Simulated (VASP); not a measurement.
## In$_{8}$SbAs$_{7}$: geometry relaxation (part 3 of 3)

Continued. System: In$_{8}$SbAs$_{7}$ (16 atoms in the cell). Method: Kohn-Sham DFT of a periodic cell, PBEsol, VASP PAW PBE potentials, recommended, no spin polarisation (VASP 6.6.1); cutoff 600 eV, 6×6×6 k-mesh, Gaussian smearing of 0.03 eV. The structure was built on a prototype by a generator; it need not be a known phase.

Geometry of the input (Å; fractional positions):
```
-6.1456  -0.0000  6.1456
-6.1456  -6.1456  0.0000
0.0000  -6.1456  6.1456
In 0.9956  0.5133  0.9956
In 0.9956  0.9956  0.9956
In 0.9991  0.5003  0.5003
In 0.9956  0.9956  0.5133
In 0.5003  0.5003  0.9991
In 0.5133  0.9956  0.9956
In 0.5003  0.5003  0.5003
In 0.5003  0.9991  0.5003
Sb 0.1250  0.1250  0.1250
As 0.1255  0.6245  0.1255
As 0.1255  0.1255  0.6245
As 0.1255  0.6245  0.6245
As 0.6245  0.1255  0.1255
As 0.6245  0.6245  0.1255
As 0.6245  0.1255  0.6245
As 0.6250  0.6250  0.6250
```

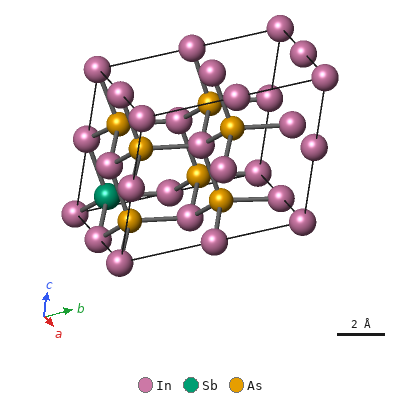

**Figure 1.** The geometry at step 1 of the log (ball-and-stick view of the cell of the calculation, seen slightly off an axis).

### Parts of OUTCAR, continued
```
     58       1.5004      2.00000
     59       1.5251      2.00000
     60       1.5594      2.00000
     61       1.5594      2.00000
     62       1.7661      2.00000
     63       2.4420      2.00000
     64       2.4420      2.00000
     65       2.4793      2.00000
     66       2.5158      2.00000
     67       2.6332      2.00000
     68       2.6332      2.00000
     69       3.5767      2.00000
     70       3.5767      2.00000
     71       3.8445      2.00000
     72       3.8445      2.00000
     73       5.1517      0.00000
     74       5.3844      0.00000
     75       6.2535      0.00000
     76       6.2932      0.00000
     77       6.2932      0.00000
     78       6.4016      0.00000
     79       6.4016      0.00000
     80       6.5839      0.00000
     81       8.0772      0.00000
     82       8.1759      0.00000
     83       8.1759      0.00000
     84       8.3149      0.00000

 k-point     5 :       0.1667    0.1667    0.0000
  band No.  band energies     occupation
      1     -10.2623      2.00000
      2     -10.2435      2.00000
      3     -10.2412      2.00000
      4     -10.1982      2.00000
      5     -10.1981      2.00000
      6     -10.1981      2.00000
      7     -10.1284      2.00000
      8     -10.1024      2.00000
      9     -10.1024      2.00000
     10     -10.1013      2.00000
     11     -10.0780      2.00000
     12     -10.0772      2.00000
     13     -10.0772      2.00000
     14     -10.0463      2.00000
     15     -10.0437      2.00000
     16     -10.0405      2.00000
     17     -10.0364      2.00000
     18     -10.0364      2.00000
     19     -10.0224      2.00000
     20     -10.0193      2.00000
     21     -10.0193      2.00000
     22     -10.0083      2.00000
     23     -10.0080      2.00000
     24     -10.0080      2.00000
     25     -10.0035      2.00000
     26     -10.0026      2.00000
     27      -9.9945      2.00000
     28      -9.9903      2.00000
     29      -9.9903      2.00000
     30      -9.9618      2.00000
     31      -9.9601      2.00000
     32      -9.9601      2.00000
     33      -9.9227      2.00000
     34      -9.9227      2.00000
     35      -9.9225      2.00000
     36      -9.9094      2.00000
     37      -9.9083      2.00000
     38      -9.9015      2.00000
     39      -9.9015      2.00000
     40      -9.9010      2.00000
     41      -7.3181      2.00000
     42      -6.1368      2.00000
     43      -6.1346      2.00000
     44      -6.1346      2.00000
     45      -5.9745      2.00000
     46      -5.7323      2.00000
     47      -5.6036      2.00000
     48      -4.6379      2.00000
     49      -1.5265      2.00000
     50      -1.5265      2.00000
     51      -1.3824      2.00000
     52      -1.3029      2.00000
     53      -1.2621      2.00000
     54      -1.2621      2.00000
     55      -1.1751      2.00000
     56       1.7967      2.00000
     57       1.7967      2.00000
     58       1.8082      2.00000
     59       1.8210      2.00000
     60       2.0733      2.00000
     61       2.0733      2.00000
     62       2.5886      2.00000
     63       2.6451      2.00000
     64       2.7147      2.00000
     65       2.7147      2.00000
     66       3.0650      2.00000
     67       3.1141      2.00000
     68       3.2159      2.00000
     69       3.3491      2.00000
     70       3.3491      2.00000
     71       4.0411      2.00000
     72       4.0411      2.00000
     73       5.1335      0.00000
     74       5.4614      0.00000
     75       5.4646      0.00000
     76       5.4646      0.00000
     77       5.6394      0.00000
     78       5.9065      0.00000
     79       6.1401      0.00000
     80       6.2853      0.00000
     81       6.3197      0.00000
     82       6.5178      0.00000
     83       6.5178      0.00000
     84       7.6177      0.00000

 [... the levels of 10 k-points are left out ...]

 k-point    16 :      -0.3333    0.5000    0.1667
  band No.  band energies     occupation
      1     -10.2471      2.00000
      2     -10.2251      2.00000
      3     -10.2156      2.00000
      4     -10.2018      2.00000
      5     -10.1965      2.00000
      6     -10.1882      2.00000
      7     -10.1607      2.00000
      8     -10.0976      2.00000
      9     -10.0890      2.00000
     10     -10.0878      2.00000
     11     -10.0820      2.00000
     12     -10.0819      2.00000
     13     -10.0799      2.00000
     14     -10.0536      2.00000
     15     -10.0365      2.00000
     16     -10.0355      2.00000
     17     -10.0304      2.00000
     18     -10.0298      2.00000
     19     -10.0258      2.00000
     20     -10.0193      2.00000
     21     -10.0172      2.00000
     22     -10.0159      2.00000
     23     -10.0135      2.00000
     24     -10.0105      2.00000
     25     -10.0073      2.00000
     26     -10.0063      2.00000
     27     -10.0057      2.00000
     28      -9.9953      2.00000
     29      -9.9935      2.00000
     30      -9.9709      2.00000
     31      -9.9664      2.00000
     32      -9.9656      2.00000
     33      -9.9231      2.00000
     34      -9.9230      2.00000
     35      -9.9187      2.00000
     36      -9.9143      2.00000
     37      -9.9108      2.00000
     38      -9.9079      2.00000
     39      -9.9056      2.00000
     40      -9.9045      2.00000
     41      -6.6609      2.00000
     42      -6.5975      2.00000
     43      -6.4666      2.00000
     44      -6.2897      2.00000
     45      -5.8943      2.00000
     46      -5.8066      2.00000
     47      -5.6616      2.00000
     48      -4.7542      2.00000
     49      -1.3507      2.00000
     50      -1.3305      2.00000
     51      -1.1167      2.00000
     52      -1.0678      2.00000
     53      -0.2599      2.00000
     54      -0.1479      2.00000
     55       0.2101      2.00000
     56       0.4109      2.00000
     57       1.0926      2.00000
     58       1.1016      2.00000
     59       1.1508      2.00000
     60       1.2427      2.00000
     61       1.9099      2.00000
     62       1.9301      2.00000
     63       1.9996      2.00000
     64       2.0897      2.00000
     65       2.4922      2.00000
     66       2.5385      2.00000
     67       2.6899      2.00000
     68       2.7043      2.00000
     69       2.9732      2.00000
     70       3.0491      2.00000
     71       3.3029      2.00000
     72       3.4148      2.00000
     73       6.6478      0.00000
     74       6.6668      0.00000
     75       6.7373      0.00000
     76       6.7567      0.00000
     77       6.8200      0.00000
     78       6.8319      0.00000
     79       7.0483      0.00000
     80       7.2636      0.00000
     81       7.6087      0.00000
     82       7.6096      0.00000
     83       7.9494      0.00000
     84       8.0416      0.00000
 [bands above 84 left out]

------------------------ aborting loop because EDIFF is reached ----------------------------------------

  FORCE on cell =-STRESS in cart. coord.  units (eV):
  Direction    XX          YY          ZZ          XY          YZ          ZX
  --------------------------------------------------------------------------------------
  -------------------------------------------------------------------------------------
  Total       -0.0546757     -0.0546757     -0.0546757     -0.0000000      0.0000000     -0.0000000
  in kB       -0.1885674     -0.1885674     -0.1885674     -0.0000000      0.0000000     -0.0000000
  external PRESSURE =      -0.1885674 kB  Pullay stress =       0.0000000 kB

 VOLUME and BASIS-vectors are now :
 -----------------------------------------------------------------------------
  energy-cutoff  :      600.00
  volume of cell :      464.56
      direct lattice vectors                 reciprocal lattice vectors
    -6.147089011  0.000000000  6.147089011    -0.081339313  0.081339313  0.081339313
    -6.147089011 -6.147089011  0.000000000    -0.081339313 -0.081339313 -0.081339313
     0.000000000 -6.147089011  6.147089011     0.081339313 -0.081339313  0.081339313

 POSITION                                       TOTAL-FORCE (eV/Angst)
 -----------------------------------------------------------------------------------
     -9.27490     -9.27490     12.23991         0.001884      0.001884      0.001884
    -12.23991    -12.23991     12.23991        -0.001884     -0.001884      0.001884
     -9.21691     -6.15081      9.21691         0.001159     -0.001159     -0.001159
    -12.23991     -9.27490      9.27490        -0.001884      0.001884     -0.001884
     -6.15081     -9.21691      9.21691        -0.001159      0.001159     -0.001159
     -9.27490    -12.23991      9.27490         0.001884     -0.001884     -0.001884
     -6.15081     -6.15081      6.15081        -0.001159     -0.001159      0.001159
     -9.21691     -9.21691      6.15081         0.001159      0.001159      0.001159
     -1.53677     -1.53677      1.53677         0.000000      0.000000     -0.000000
     -4.61032     -4.61032      1.54242         0.000000      0.000000      0.000244
     -1.54242     -4.61032      4.61032        -0.000244      0.000000     -0.000000
     -4.61032     -7.67822      4.61032         0.000000      0.000244     -0.000000
     -4.61032     -1.54242      4.61032         0.000000     -0.000244     -0.000000
     -7.67822     -4.61032      4.61032         0.000244      0.000000     -0.000000
     -4.61032     -4.61032      7.67822         0.000000      0.000000     -0.000244
     -7.68386     -7.68386      7.68386         0.000000      0.000000     -0.000000
 -----------------------------------------------------------------------------------
    total drift:                                0.000000      0.000000     -0.000000

  FREE ENERGIE OF THE ION-ELECTRON SYSTEM (eV)
  ---------------------------------------------------
  free  energy   TOTEN  =       -66.9574671328 eV

  energy  without entropy=      -66.9572528538  energy(sigma->0) =      -66.95735999

 reached required accuracy - stopping structural energy minimisation
```

### CONTCAR
```
In8SbAs7
   1.00000000000000
    -6.1470890109095206    0.0000000000000000    6.1470890109095206
    -6.1470890109095206   -6.1470890109095206    0.0000000000000000
     0.0000000000000000   -6.1470890109095206    6.1470890109095206
  In              Sb              As
     8     1     7
Direct
     0.9955858648817583    0.5132424053547181    0.9955858648817583
     0.9955858648817583    0.9955858648817583    0.9955858648817583
     0.9990913533309430    0.5003028822230167    0.5003028822230167
     0.9955858648817583    0.9955858648817583    0.5132424053547181
     0.5003028822230167    0.5003028822230167    0.9990913533309430
     0.5132424053547181    0.9955858648817583    0.9955858648817583
     0.5003028822230167    0.5003028822230167    0.5003028822230167
     0.5003028822230167    0.9990913533309430    0.5003028822230167
     0.1250000000000000    0.1250000000000000    0.1250000000000000
     0.1254591209280582    0.6245408790719418    0.1254591209280582
     0.1254591209280582    0.1254591209280582    0.6245408790719418
     0.1254591209280582    0.6245408790719418    0.6245408790719418
     0.6245408790719418    0.1254591209280582    0.1254591209280582
     0.6245408790719418    0.6245408790719418    0.1254591209280582
     0.6245408790719418    0.1254591209280582    0.6245408790719418
     0.6250000000000000    0.6250000000000000    0.6250000000000000

  0.00000000E+00  0.00000000E+00  0.00000000E+00
  0.00000000E+00  0.00000000E+00  0.00000000E+00
  0.00000000E+00  0.00000000E+00  0.00000000E+00
  0.00000000E+00  0.00000000E+00  0.00000000E+00
  0.00000000E+00  0.00000000E+00  0.00000000E+00
  0.00000000E+00  0.00000000E+00  0.00000000E+00
  0.00000000E+00  0.00000000E+00  0.00000000E+00
  0.00000000E+00  0.00000000E+00  0.00000000E+00
  0.00000000E+00  0.00000000E+00  0.00000000E+00
  0.00000000E+00  0.00000000E+00  0.00000000E+00
  0.00000000E+00  0.00000000E+00  0.00000000E+00
  0.00000000E+00  0.00000000E+00  0.00000000E+00
  0.00000000E+00  0.00000000E+00  0.00000000E+00
  0.00000000E+00  0.00000000E+00  0.00000000E+00
  0.00000000E+00  0.00000000E+00  0.00000000E+00
  0.00000000E+00  0.00000000E+00  0.00000000E+00
```

### Trajectory as extended XYZ (Å, eV, eV/Å), 2 frames, from step=0 to step=1
```
16
Lattice="-6.1456 0.0000 6.1456 -6.1456 -6.1456 0.0000 0.0000 -6.1456 6.1456" Properties=species:S:1:pos:R:3:forces:R:3 step=0 energy=-66.95746
In   -9.2729   -9.2729   12.2368    0.0041   0.0041   0.0041
In  -12.2368  -12.2368   12.2368   -0.0041  -0.0041   0.0041
In   -9.2148   -6.1492    9.2148    0.0026  -0.0026  -0.0026
In  -12.2368   -9.2729    9.2729   -0.0041   0.0041  -0.0041
In   -6.1492   -9.2148    9.2148   -0.0026   0.0026  -0.0026
In   -9.2729  -12.2368    9.2729    0.0041  -0.0041  -0.0041
In   -6.1492   -6.1492    6.1492   -0.0026  -0.0026   0.0026
In   -9.2148   -9.2148    6.1492    0.0026   0.0026   0.0026
Sb   -1.5364   -1.5364    1.5364    0.0000   0.0000   0.0000
As   -4.6092   -4.6092    1.5420    0.0000   0.0000   0.0018
As   -1.5420   -4.6092    4.6092   -0.0018   0.0000   0.0000
As   -4.6092   -7.6765    4.6092    0.0000   0.0018   0.0000
As   -4.6092   -1.5420    4.6092    0.0000  -0.0018   0.0000
As   -7.6765   -4.6092    4.6092    0.0018   0.0000   0.0000
As   -4.6092   -4.6092    7.6765    0.0000   0.0000  -0.0018
As   -7.6820   -7.6820    7.6820    0.0000   0.0000   0.0000
16
Lattice="-6.1471 0.0000 6.1471 -6.1471 -6.1471 0.0000 0.0000 -6.1471 6.1471" Properties=species:S:1:pos:R:3:forces:R:3 step=1 energy=-66.95747
In   -9.2749   -9.2749   12.2399    0.0019   0.0019   0.0019
In  -12.2399  -12.2399   12.2399   -0.0019  -0.0019   0.0019
In   -9.2169   -6.1508    9.2169    0.0012  -0.0012  -0.0012
In  -12.2399   -9.2749    9.2749   -0.0019   0.0019  -0.0019
In   -6.1508   -9.2169    9.2169   -0.0012   0.0012  -0.0012
In   -9.2749  -12.2399    9.2749    0.0019  -0.0019  -0.0019
In   -6.1508   -6.1508    6.1508   -0.0012  -0.0012   0.0012
In   -9.2169   -9.2169    6.1508    0.0012   0.0012   0.0012
Sb   -1.5368   -1.5368    1.5368    0.0000   0.0000   0.0000
As   -4.6103   -4.6103    1.5424    0.0000   0.0000   0.0002
As   -1.5424   -4.6103    4.6103   -0.0002   0.0000   0.0000
As   -4.6103   -7.6782    4.6103    0.0000   0.0002   0.0000
As   -4.6103   -1.5424    4.6103    0.0000  -0.0002   0.0000
As   -7.6782   -4.6103    4.6103    0.0002   0.0000   0.0000
As   -4.6103   -4.6103    7.6782    0.0000   0.0000  -0.0002
As   -7.6839   -7.6839    7.6839    0.0000   0.0000   0.0000
```

Time and hardware: the PBEsol cell relaxation behind this (16 atoms in its input) took 7.5 min of wall time on 4 MPI ranks of Intel Xeon Platinum 8488C (Sapphire Rapids). The command was `mpirun -np 4 vasp_std > vasp.out`. The host was shared, so the time is rough.
